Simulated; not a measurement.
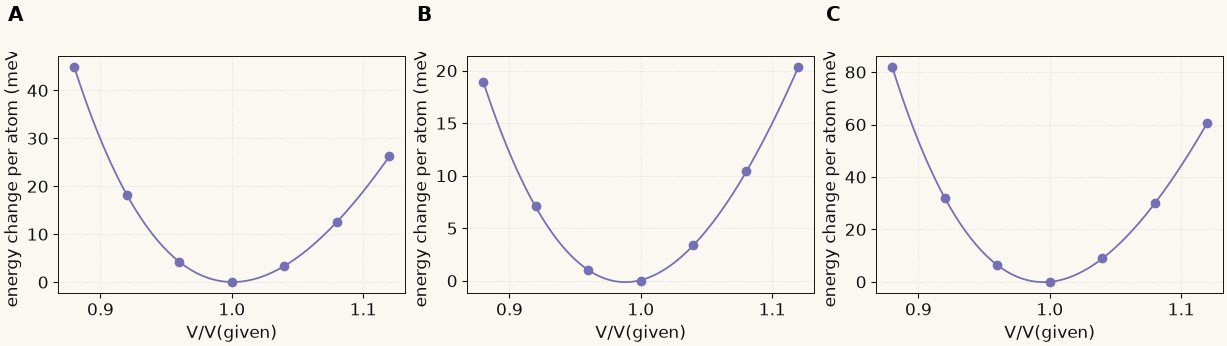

Each panel shows the energy change per atom against V/V(given) for one of these solids: Sb, P6/mmm (No. 191), 28.3 Å³/atom; Yb, Pm-3m (No. 221), 43.5 Å³/atom; Zn, Pm-3m (No. 221), 19.2 Å³/atom.

Method: plane-wave DFT, scalar-relativistic PAW made under PBE with cores redone for the functional, no dispersion; the given relaxed cell is scaled uniformly, energy at zero smearing counts from the unscaled cell, pressure at the given Fermi-Dirac smearing is positive in compression. Level: RPBE, no spin polarisation.

Which panel belongs to which solid?

Answer. A is Zn (energy change per atom from 0.00 meV to 44.91 meV, V0 19.17 Å³/atom, B0 39.2 GPa); B is Yb (energy change per atom from 0.00 meV to 20.32 meV, V0 43.01 Å³/atom, B0 10.2 GPa); C is Sb (energy change per atom from 0.00 meV to 82.00 meV, V0 28.12 Å³/atom, B0 55.2 GPa).

Run times: 21 timed runs behind this (RPBE equation of state) needed 0.42 to 4.9 s of wall time each (median 0.79 s), on 2 threads (processor not recorded). The program was a development build.
